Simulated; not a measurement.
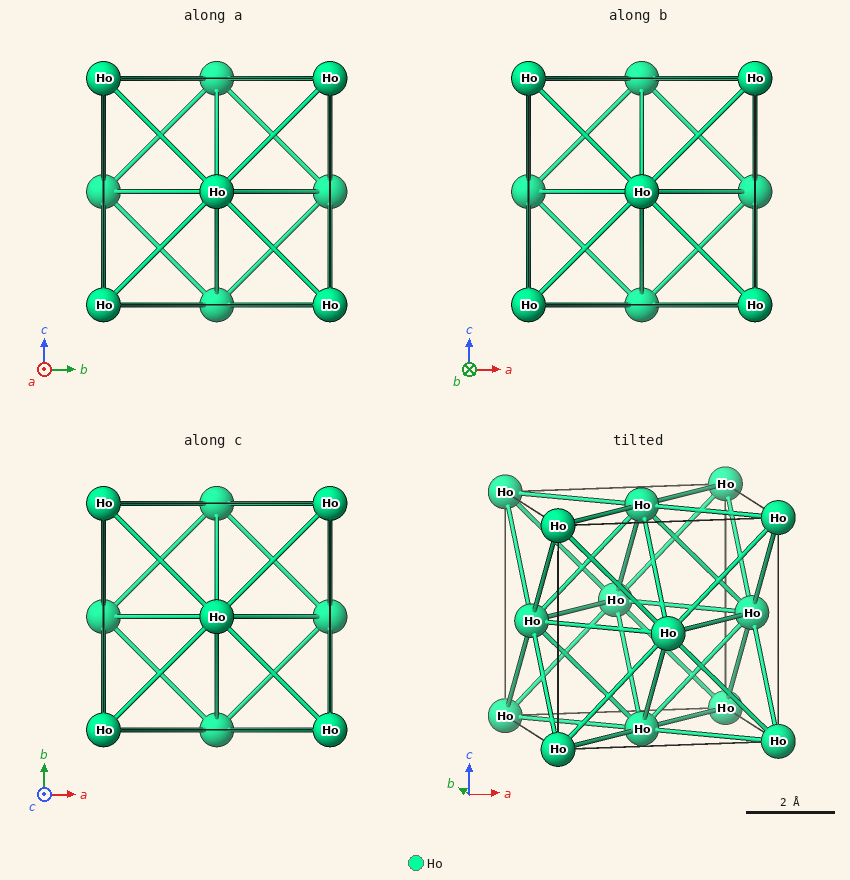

This ball-and-stick model is shown along the a axis, along the b axis, along the c axis and slightly off an axis. Lines trace the edges of the conventional unit cell.

Lattice parameters: a = 5.1640 Å, b = 5.1640 Å, c = 5.1640 Å, α = 90.000°, β = 90.000°, γ = 90.000°.

Question: From the views, write a CIF with its space group and independent sites.

Answer:
```cif
data_structure
_symmetry_space_group_name_H-M 'F m -3 m'
_symmetry_Int_Tables_number 225
_cell_length_a 5.1640
_cell_length_b 5.1640
_cell_length_c 5.1640
_cell_angle_alpha 90.000
_cell_angle_beta 90.000
_cell_angle_gamma 90.000
_cell_volume 137.71
loop_
_atom_site_label
_atom_site_type_symbol
_atom_site_symmetry_multiplicity
_atom_site_Wyckoff_symbol
_atom_site_fract_x
_atom_site_fract_y
_atom_site_fract_z
_atom_site_occupancy
Ho1 Ho 4 a 0.0000 0.0000 0.0000 1
```

The structure comes from a structure type filled with this element by a generator (whether the element takes this form wasn't checked). Earlier steps of the study may have refined or changed the cell and positions. The program was used for an electronic-structure calculation on it.

The PBE single point behind this (2 atoms in its input) took 1.8 min on 2 threads (processor not recorded). The program was a development build.
